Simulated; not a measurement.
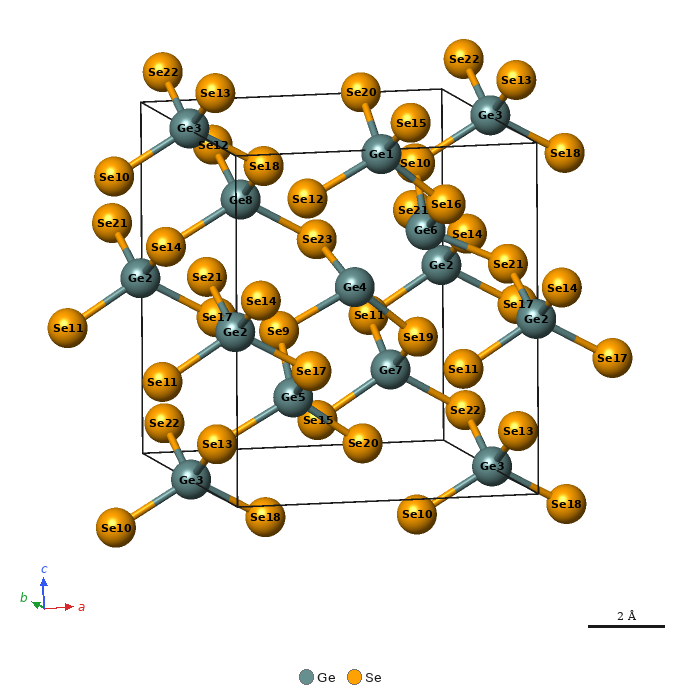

The structure as given in the input (ball-and-stick view of the cell of the calculation, seen slightly off an axis; bonded neighbours outside the cell are drawn too; atoms are numbered from 1 in the order of the input). An atom can appear more than once, as a periodic image. Near neighbours in the periodic cell (some may lie outside the picture): Ge has 4 Se at 2.39 to 2.41 Å; Ge has 3 Se at 2.42 to 2.43 Å; Se has 2 Ge at 2.39 to 2.43 Å.

# Run report: Ge8Se15, density-of-states calculation (part 1 of 2)

- system: Ge8Se15 (23 atoms in the cell)
- method: DFT PBE, scalar-relativistic, plane waves, PAW, no spin polarisation

The structure was built on a prototype by a generator; it need not be a known phase. It belongs to a series of runs on one base structure; here: 1 of 16 Se atoms taken out at random, relaxed. Figures and captions count atoms from 1; the log counts them from 0 in places.

## Input
```yaml
crystal:
  lattice:
    - [-5.893209, 6.130727, 0.074697]
    - [5.894414, 6.131932, -0.070729]
    - [0.115667, -0.003156, -9.471329]
  atoms:
    - { symbol: Ge, position: [0.4877007587, 0.0120971763, 0.9852204598] }
    - { symbol: Ge, position: [0.9955484817, 0.0002028569, 0.498728043] }
    - { symbol: Ge, position: [0.0025347493, 0.4973425493, 0.0020245292] }
    - { symbol: Ge, position: [0.5412415585, 0.4713494896, 0.5340617185] }
    - { symbol: Ge, position: [0.2616496074, 0.2378343812, 0.2660062351] }
    - { symbol: Ge, position: [0.7208171389, 0.2909989574, 0.7174113914] }
    - { symbol: Ge, position: [0.7471418526, 0.7527332457, 0.2485104356] }
    - { symbol: Ge, position: [0.2499779683, 0.7460535062, 0.7521969721] }
    - { symbol: Se, position: [0.2846390039, 0.457179171, 0.4211058379] }
    - { symbol: Se, position: [0.7564264444, 0.511320877, 0.8722530483] }
    - { symbol: Se, position: [0.7531171182, 0.0010852005, 0.3655405614] }
    - { symbol: Se, position: [0.2355481149, 0.9937743995, 0.8710501812] }
    - { symbol: Se, position: [0.01419346, 0.2579853005, 0.1389550307] }
    - { symbol: Se, position: [0.0037047272, 0.7542735684, 0.6255243681] }
    - { symbol: Se, position: [0.5075231626, 0.7644813279, 0.1117593058] }
    - { symbol: Se, position: [0.7074439599, 0.0347153013, 0.8307045852] }
    - { symbol: Se, position: [0.2434273961, 0.985950781, 0.3803003063] }
    - { symbol: Se, position: [0.2506945131, 0.5034908585, 0.8848289436] }
    - { symbol: Se, position: [0.7612837567, 0.5073990398, 0.3789825064] }
    - { symbol: Se, position: [0.4928935051, 0.243230264, 0.1257858091] }
    - { symbol: Se, position: [0.9800352329, 0.2477278105, 0.6184646684] }
    - { symbol: Se, position: [0.9919456092, 0.7421441806, 0.1253022935] }
    - { symbol: Se, position: [0.4972647972, 0.7309323975, 0.6321474145] }
basis:
  ecutwfc: 420
kpoints:
  mp_grid: { grid: [3, 3, 3] }
hamiltonian:
  xc: pbe
scf:
  occupations: { method: gaussian, width: 0.02 }
  n_extra_bands: 11
output:
  forces: true
  stress: true
  eigenvalues: true
  populations: true
  dos:
    method: { smearing: { sigma: 0.1, scheme: gaussian } }
    projected: true
    de: 0.02
```

Machine: 4 threads of Intel Xeon @ 2.90GHz (Ice Lake), 32 GiB of memory available, shared host.

Command:
```bash
dft run input.yaml --threads 4 --pin off --max-ram 9216MiB --backend cpu --events-out ev --progress --plain --runs-dir out
```

## What the program printed
```
scf.n_extra_bands = 11 over 176 filled bands (N_el = 352.0): the run solves 187 bands
Engine: dft, x86_64-unknown-linux-gnu
Pseudopotentials: kind: paw
Pseudopotential: Ge, paw, valence charge 14, recommended cutoff 420 eV (normal), Ge.paw
Pseudopotential: Se, paw, valence charge 16, recommended cutoff 420 eV (normal), Se.paw
Functional definition: PBE
  parameter kappa = 0.804
  parameter beta = 0.06672455060314922
  exchange = pbe_x(kappa = kappa, mu = beta*pi^2/3)
  correlation = pbe_c(beta = beta)
Crystal: 23 atoms, lattice volume = 684.426 Å³
Basis set: ecut = 420 eV, 13365 PW (Γ), exchange–correlation on 120×120×128 points (8 copies of the dense FFT grid, shifted against one another)
Bands: 187, of which v1, the nominal top of the filled ones, is band 176 counted from 1 (175 counted from 0)
Symmetry: 1 space group operations
Space group: P1 (ITA 1), of the structure as read, at distance tolerance 8.8e-5 Å
k-points: 14 of 27 (time reversal used)
Non-local potential: Ge, projectors of the file, l = 0: 2, l = 1: 2, l = 2: 3, l = 3: 1
Non-local potential: Se, projectors of the file, l = 0: 2, l = 1: 2, l = 2: 3, l = 3: 1
PAW form: soft (Blöchl's): semilocal exchange-correlation on the pseudo side does not see the compensation charge
PAW one-centre angular grid: Ge, 590 points (default); XC on 64 Gauss nodes
PAW one-centre angular grid: Se, 590 points (default); XC on 64 Gauss nodes
Initial density: superposition of atomic densities (neutral atoms: chi_scale 0, normalization atom), corrected by the library's trained network
Initial wavefunctions: pseudopotential atomic-orbital guess
Functional: x = pbe(κ = 0.804, μ = 0.2195149727645171), c = pbe(β = 0.06672455060314922)
SCF iter   1: F=—  HF=-116401.101652 eV  |F-HF|=—  |Δ(HF+E_count)|=         —  Δρ=1.61e-3  dr2=3.34e-2  ethr=1.77e-3  ⟨swp⟩=6.0  Hψ=10036  notcnv=0
preconditioner: auto → Resta (q_TF=auto, 2.442 Å⁻¹)  ε∞=5.1  [insulator: Δε(μ)=1.218 eV  Ē_g=7.723 eV  σ=0.020 eV  W_gap=1.00  n_scr=164 (ndim 8)  ℏωp=15.7 eV  f_vac=0.182  D(μ)=0.00/eV (n_scr^D=0)  ε∞_Penn≈5.1]
SCF iter   2: F=—  HF=-116401.093242 eV  |F-HF|=—  |Δ(HF+E_count)|=   8.41e-3  Δρ=9.18e-4  dr2=8.59e-3  ethr=9.48e-6  ⟨swp⟩=2.0  Hψ=4801  notcnv=0  defer=57
SCF iter   3: F=—  HF=-116401.093520 eV  |F-HF|=—  |Δ(HF+E_count)|=   2.78e-4  Δρ=3.57e-4  dr2=9.64e-4  ethr=2.44e-6  ⟨swp⟩=2.0  Hψ=4072  notcnv=0  defer=57
SCF iter   4: F=—  HF=-116401.092952 eV  |F-HF|=—  |Δ(HF+E_count)|=   5.68e-4  Δρ=1.42e-4  dr2=2.41e-4  ethr=2.74e-7  ⟨swp⟩=2.0  Hψ=3975  notcnv=0  defer=57
SCF iter   5: F=—  HF=-116401.093026 eV  |F-HF|=—  |Δ(HF+E_count)|=   7.37e-5  Δρ=4.93e-5  dr2=2.84e-5  ethr=6.83e-8  ⟨swp⟩=2.0  Hψ=3975  notcnv=0  defer=57
SCF iter   6: F=—  HF=-116401.093134 eV  |F-HF|=—  |Δ(HF+E_count)|=   1.08e-4  Δρ=2.03e-5  dr2=4.61e-6  ethr=8.06e-9  ⟨swp⟩=2.0  Hψ=5025  notcnv=0  defer=57
SCF iter   7: F=—  HF=-116401.093136 eV  |F-HF|=—  |Δ(HF+E_count)|=   1.98e-6  Δρ=7.51e-6  dr2=7.65e-7  ethr=1.31e-9  ⟨swp⟩=2.0  Hψ=5025  notcnv=0  defer=57
SCF iter   8: F=-116401.093137 eV  HF=-116401.093137 eV  |F-HF|=1.18e-7  |Δ(HF+E_count)|=   6.98e-7  Δρ=2.56e-6  dr2=9.76e-8  ethr=2.84e-11  ⟨swp⟩=6.3  Hψ=11793  notcnv=0
SCF 1 converged in 8 iterations: F = -116401.093137 eV  dr2 = 9.76e-8
  greatest PAW one-centre occupation: 1.000 electrons in one spin orbital (limit 2), on the Se atom at site 13 (counted from 0), in its partial waves of l = 2
SCF converged after 8 iterations
Free energy (F): -116401.093137 eV
Harris-Foulkes:  -116401.093137 eV  (|F-HF|=1.18e-7)
Internal energy: -116401.093137 eV  (E = F + TS)
E sigma→0 (E₀):  -116401.093137 eV
Fermi energy:    5.437005 eV
--- Per-component energies (eV) ---
  E_band       = -7937.497422
  E_kinetic    = 2646.093872
  E_local      = -64730.590062  (includes V_loc(G=0)·N_el)
  E_nonlocal   = -5579.884497
  E_hartree    = 30463.581593
  E_xc         = -2154.853982
  E_vxc        = -1971.603961  (∫ρ·V_xc dr)
  E_paw        = -44834.251960  (= ΣΔE_a)
  E_vpaw       = 771.357043  (= ΣTr[D̂ρ^β])
  E_aug_tail   = -0.006327  (compensation charges beyond the density's cutoff)
  E_ewald      = -32211.181773
  E_smearing   = -0.000000  (= −TS)
  E_closure    = 0.000000  (closes the sum)
  Σ components = -116401.093137   (vs F -116401.093137, Δ=0.00e0)
--- Forces (eV/Å), atoms counted from 1 ---
  atom   1  Ge    -0.00066253    -0.01069115    -0.00772406
  atom   2  Ge     0.00695777     0.00040716     0.00063043
  atom   3  Ge     0.00775298    -0.00071962    -0.00344400
  atom   4  Ge    -0.00302213    -0.00459297     0.00985074
  atom   5  Ge     0.00368466    -0.00216012     0.00248952
  atom   6  Ge     0.00627688     0.01025443     0.00373014
  atom   7  Ge     0.00362490     0.00425214    -0.00284772
  atom   8  Ge     0.00223727     0.00212196     0.00387367
  atom   9  Se     0.00394539    -0.00306721     0.00043254
  atom  10  Se    -0.01928535     0.01244159     0.00021649
  atom  11  Se    -0.01559772     0.00440443     0.00019544
  atom  12  Se    -0.01184825    -0.00177924     0.00007532
  atom  13  Se    -0.00330268     0.00532691    -0.00191440
  atom  14  Se    -0.00306222     0.00398991    -0.00120682
  atom  15  Se     0.00409233     0.00795644     0.00335930
  atom  16  Se     0.00466096    -0.00458625     0.00686857
  atom  17  Se     0.00618340    -0.00629437     0.00444271
  atom  18  Se     0.00752202    -0.00018834    -0.00403044
  atom  19  Se     0.00041311     0.00039999    -0.00573804
  atom  20  Se    -0.00133563    -0.00214352     0.00207340
  atom  21  Se    -0.00043347    -0.00272714     0.00145797
  atom  22  Se     0.00151463    -0.00439400    -0.00260076
  atom  23  Se    -0.00031648    -0.00817731    -0.01019142
  max |Σ_I F_I| component: 3.37e-5 eV/Å
--- Stress (GPa, compression-positive) ---
        0.042487       0.004011      -0.000843
        0.004011       0.036175      -0.013201
       -0.000842      -0.013201      -0.042787
  P = ⅓ Tr σ = 0.0120 GPa (0.120 kbar)
--- Band table (eV; the first three rows and the last of 14) ---
  k-point 0: bands = ["-42.2149", "-42.2146", "-42.1987", "-42.1951", "-42.1899", "-42.1862", "-42.1795", "-42.1788", "-42.1760", "-42.1753", "-42.1735", "-42.1728", "-42.1719", "-42.1713", "-42.1711", "-42.1696", "-42.1689", "-42.1688", "-42.1685", "-42.1683", "-42.1672", "-42.1666", "-42.1417", "-42.1410", "-42.1305", "-42.1304", "-42.1169", "-42.1147", "-42.1109", "-42.1087", "-42.0660", "-42.0464", "-42.0380", "-42.0312", "-42.0277", "-42.0277", "-42.0260", "-42.0256", "-42.0253", "-42.0150",
      "-42.0138", "-42.0137", "-41.9914", "-41.9858", "-41.9825", "-41.9790", "-41.9773", "-41.9770", "-41.9767", "-41.9753", "-41.9735", "-41.9706", "-41.9684", "-41.9674", "-41.9669", "-41.9645", "-41.9631", "-41.9551", "-41.9465", "-41.9460", "-41.9427", "-41.9417", "-41.9408", "-41.9396", "-41.9378", "-41.9373", "-41.9311", "-41.9297", "-41.9268", "-41.9088", "-41.9085", "-41.9060", "-41.8945", "-41.8836", "-41.8812", "-19.7839", "-19.7806", "-19.7772", "-19.7723", "-19.7709",
      "-19.7705", "-19.7698", "-19.7666", "-19.7660", "-19.7636", "-19.7620", "-19.7616", "-19.7602", "-19.7585", "-19.7571", "-19.7554", "-19.7534", "-19.7522", "-19.7500", "-19.7488", "-19.7410", "-19.7397", "-19.7392", "-19.7379", "-19.7328", "-19.7306", "-19.7305", "-19.7292", "-19.7286", "-19.7270", "-19.6963", "-19.6812", "-19.6763", "-19.6642", "-19.6577", "-19.6519", "-19.6507", "-19.6298", "-19.6179", "-19.5871", "-8.9542", "-8.1607", "-8.1571", "-8.1385", "-8.1296",
      "-7.9788", "-7.9003", "-7.3277", "-7.2548", "-7.2365", "-7.2070", "-7.1797", "-7.1702", "-7.1473", "-6.8446", "-3.8298", "-3.4675", "-2.6366", "-2.6143", "-2.5965", "-2.5490", "-1.7388", "-1.1031", "0.5364", "0.7006", "1.0630", "1.2225", "1.2951", "1.3001", "1.3890", "1.4448", "1.7173", "1.7861", "1.8919", "1.9310", "1.9406", "2.5848", "2.5974", "2.7873", "2.8510", "2.8600", "2.8845", "2.9614", "2.9716", "3.0484",
      "3.1525", "3.2658", "3.3610", "3.4068", "4.0259", "4.0310", "4.1970", "4.2676", "4.3773", "4.4765", "4.5754", "4.6116", "4.6502", "4.6557", "4.7520", "4.8546", "6.0194", "6.5212", "6.5742", "6.6180", "6.6589", "6.8093", "7.1982", "7.4461", "7.6257", "8.0048", "8.2969"]
```
